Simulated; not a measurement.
# Ni: single-point calculation (part 2 of 2)

Continued. System: Ni (slab, 4 atoms in the cell). Method: DFT, PBE, all-electron LAPW, scalar-relativistic, spin-polarised; 19×19×1 k-mesh, Fermi–Dirac smearing of 0.05 eV, collinear spins.

Geometry of the input (Å; fractional positions):
```
2.4880  0.0000  0.0000
-1.2440  2.1547  0.0000
0.0000  0.0000  22.0944
Ni 0.0000  0.0000  0.3621
Ni 0.3333  0.6667  0.4540
Ni 0.6667  0.3333  0.5460
Ni 0.0000  0.0000  0.6379
```

```
SCF converged after 16 iterations
Magnetization: 2.6611 μB (37.3305 up, 34.6695 down)
Absolute magnetization: 3.0968 μB (∫|ρ↑−ρ↓|)
Spin contamination: 0.0429 ħ² per cell (⟨S²⟩ above its minimum at these occupations)
Per-site moments (μB) at R_I (Å): [(0.6859565314227538, 1.2440184404691537), (0.7064171764508878, 1.2440184404691537), (0.7064171177923821, 1.2440184404691537), (0.6859564137990368, 1.2440184404691537)]
Free energy (F): -165530.167899 eV
Harris-Foulkes:  -165530.167899 eV  (|F-HF|=2.63e-8)
Internal energy: -165530.111580 eV  (E = F + TS)
E sigma→0 (E₀):  -165530.139740 eV
Entropy (-TS):   -0.056319 eV (-14.080 meV/atom)
Fermi energy:    3.587448 eV
Dipole field:    D = -0.000000 V/Å  (p = -0.000000 e·Å, saw-weighted, corrected)
Work function:   Φ+ = 5.0640 eV   Φ− = 5.0640 eV
Levels:          The Fermi level and band energies are counted from a zero that moves with the ramp; work functions are not
--- Per-component energies (eV) ---
  E_band       = -2177.264293
  E_kinetic    = 168177.008256
  E_xc         = -6921.250564
  E_efield     = 0.000000  (sawtooth field / dipole correction)
  E_electrostatic = -326785.869272  (all electrons and nuclei)
  E_smearing   = -0.056319  (= −TS)
  E_closure    = 0.000000  (closes the sum)
  E_atoms      = -165503.023614  (free atoms, spherical and without spin; not in F)
  Σ components = -165530.167899   (vs F -165530.167899, Δ=0.00e0)
  Basis errors (estimates in eV, not in F): energy 3.0e-4 per atom: plane waves 2.7e-4 (1.5e-4 summed), levels above the bands 1.5e-77, relativity 1.7e-8, radial functions 3.5e-5, core shells 1.3e-9; eigenvalues (radial functions only) 1.1e-6; not estimated: angular momenta, meshes, grids; target (lapw.basis_error) 1.0e-3; muffin-tin radii Ni 1.244 Å
--- Forces (eV/Å), atoms counted from 1 ---
  atom   1  Ni     0.00000000    -0.00000000     0.14786635
  atom   2  Ni    -0.00000000    -0.00000000    -0.07574868
  atom   3  Ni     0.00000000     0.00000000     0.07574885
  atom   4  Ni    -0.00000000     0.00000000    -0.14786788
  max |Σ_I F_I| component: 1.36e-6 eV/Å
--- Stress (GPa, compression-positive) ---
       -2.327586       0.000000       0.000000
       -0.000000      -2.327586       0.000000
        0.000000       0.000000      -1.008790
  P = ⅓ Tr σ = -1.8880 GPa (-18.880 kbar)
--- Band table (eV; the first three rows and the last of 80) ---
  k-point 0 ↑: bands = ["-100.1493", "-100.1326", "-99.8215", "-99.8215", "-60.5998", "-60.4929", "-60.4277", "-60.4277", "-60.4120", "-60.4120", "-60.1823", "-60.1823", "-60.1822", "-60.1822", "-60.0652", "-60.0637", "-5.0442", "-3.6813", "-2.0364", "-1.3410", "0.9852", "1.0529", "1.1788", "1.1788", "1.1891", "1.1891", "1.3709", "1.4602", "1.4602", "1.4939", "1.4939", "2.2780", "2.2780", "2.4333", "2.4333", "2.8140", "2.8140", "2.8940", "2.9513", "2.9513", "3.7994", "8.3731", "8.3793", "9.5633", "10.2381", "12.1742"]
  k-point 1 ↑: bands = ["-100.1486", "-100.1321", "-99.8209", "-99.8209", "-60.5986", "-60.4934", "-60.4318", "-60.4290", "-60.4165", "-60.4130", "-60.1867", "-60.1867", "-60.1834", "-60.1833", "-60.0647", "-60.0633", "-4.9492", "-3.5907", "-1.9522", "-1.2715", "0.9504", "0.9785", "1.1557", "1.2072", "1.2240", "1.2293", "1.3204", "1.4308", "1.4959", "1.5090", "1.5304", "2.2451", "2.2518", "2.4419", "2.4460", "2.5367", "2.7041", "2.8124", "2.9525", "3.2901", "4.1633", "8.4529", "8.4707", "9.6535", "10.3090", "12.2503"]
  k-point 2 ↑: bands = ["-100.1466", "-100.1307", "-99.8192", "-99.8192", "-60.5951", "-60.4952", "-60.4430", "-60.4327", "-60.4294", "-60.4157", "-60.1995", "-60.1994", "-60.1865", "-60.1865", "-60.0632", "-60.0620", "-4.6677", "-3.3243", "-1.7089", "-1.0728", "0.8064", "0.8638", "1.0591", "1.2425", "1.2850", "1.2884", "1.3467", "1.3544", "1.4944", "1.5977", "1.6367", "2.1640", "2.1914", "2.1999", "2.3672", "2.4518", "2.6840", "2.8082", "2.9555", "3.7800", "4.8525", "8.6909", "8.7448", "9.9240", "10.5231", "12.4817"]
  k-point 39 ↓: bands = ["-99.2048", "-99.2037", "-98.9256", "-98.9256", "-59.6839", "-59.6784", "-59.6675", "-59.6405", "-59.6064", "-59.6010", "-59.4384", "-59.4376", "-59.4212", "-59.4204", "-59.2344", "-59.2342", "0.3714", "0.4700", "0.4917", "0.6019", "0.6537", "0.8882", "1.0754", "1.5160", "1.5459", "1.9935", "2.0357", "2.0487", "2.0525", "2.6772", "2.9198", "2.9269", "3.5076", "3.6530", "3.6592", "3.7203", "7.8775", "8.6138", "9.2113", "9.6513", "9.8447", "10.8723", "11.1819", "11.9060", "13.0375", "13.2273"]
--- Löwdin populations: 4 sites ---
  site symbol       q [e]    m [muB]
     0     Ni     27.8075     0.6886
     1     Ni     27.7672     0.7141
     2     Ni     27.7672     0.7141
     3     Ni     27.8075     0.6886
  spilling = 0.007595 (of n_electrons = 112.000000)
```

File populations.tsv
```
# site	symbol	l	j	q_up	q_dn
# orbitals = lowdin
# n_electrons = 112.000000
# spilling = 0.007595
# projection_atom_Ni: 1s2 2s2 2p6 3s2 3p6 3d8 4s2
0	Ni	0_1S	-	0.999997	0.999997
0	Ni	0_2S	-	0.999834	0.999837
0	Ni	0_3S	-	0.995876	0.996000
0	Ni	0_4S	-	0.485236	0.504539
0	Ni	1_2P	-	2.999998	2.999998
0	Ni	1_3P	-	2.999271	2.999240
0	Ni	2_3D	-	4.767860	4.059845
1	Ni	0_1S	-	0.999996	0.999996
1	Ni	0_2S	-	0.999781	0.999785
1	Ni	0_3S	-	0.994530	0.994668
1	Ni	0_4S	-	0.480272	0.495490
1	Ni	1_2P	-	2.999998	2.999998
1	Ni	1_3P	-	2.999384	2.999362
1	Ni	2_3D	-	4.766668	4.037223
2	Ni	0_1S	-	0.999996	0.999996
2	Ni	0_2S	-	0.999781	0.999785
2	Ni	0_3S	-	0.994530	0.994668
2	Ni	0_4S	-	0.480272	0.495490
2	Ni	1_2P	-	2.999998	2.999998
2	Ni	1_3P	-	2.999384	2.999362
2	Ni	2_3D	-	4.766668	4.037223
3	Ni	0_1S	-	0.999997	0.999997
3	Ni	0_2S	-	0.999834	0.999837
3	Ni	0_3S	-	0.995876	0.996000
3	Ni	0_4S	-	0.485236	0.504539
3	Ni	1_2P	-	2.999998	2.999998
3	Ni	1_3P	-	2.999271	2.999240
3	Ni	2_3D	-	4.767860	4.059845
```

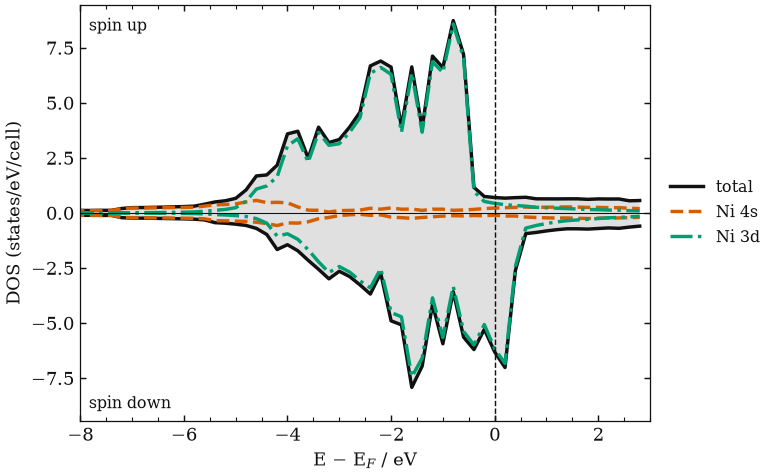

Density of states (projected on atomic shells), with energies from the Fermi level. There are states at the Fermi level: a metal at this level of theory.

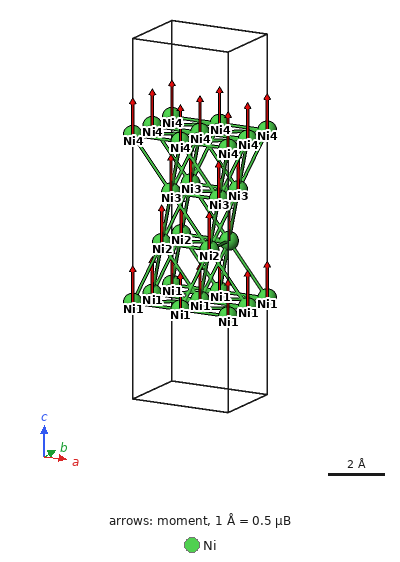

Magnetic moments of the sites as red arrows (ball-and-stick view of the 2 × 2 repeat of the cell, with the vacuum cut short, seen slightly off an axis; atoms are numbered from 1 in the order of the input); small moments hardly show. The run is collinear, so the axis drawn is arbitrary. Site moments: Ni2, Ni3 (0.71 μB); Ni1, Ni4 (0.69 μB). They are counted near the atoms and needn't add up to the moment of the cell.

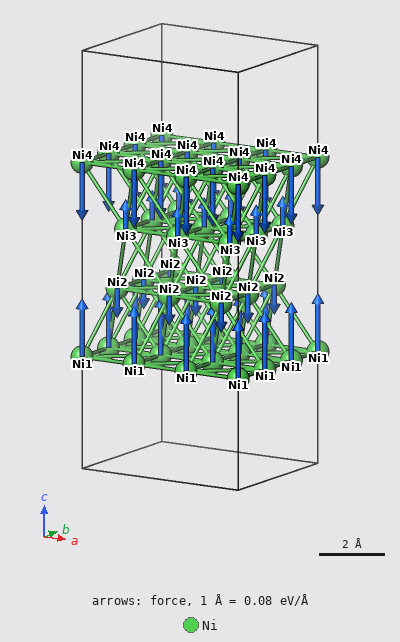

Forces on the atoms as blue arrows (ball-and-stick view of the 3 × 3 repeat of the cell, with the vacuum cut short, seen slightly off an axis; atoms are numbered from 1 in the order of the input). The largest act on Ni1, Ni4 (0.15 eV/Å); Ni2, Ni3 (0.08 eV/Å). The geometry is not a stationary point of this energy.

Results in brief

- outcome: converged
- electrons in bands: 72
- free energy: −165530.1679 eV
- Fermi energy: 3.587 eV
- net moment of the cell: 2.66 μB
- integrated absolute moment: 3.10 μB
- electronic character: metal
- largest force (length of the vector): 0.148 eV/Å
- wall time: 4 min (CPU time 7.8 min)
- peak memory: 1 GiB

Hardware: 2 threads of Intel Xeon Platinum 8375C (Ice Lake). The host was shared with other jobs. The program was a development build.
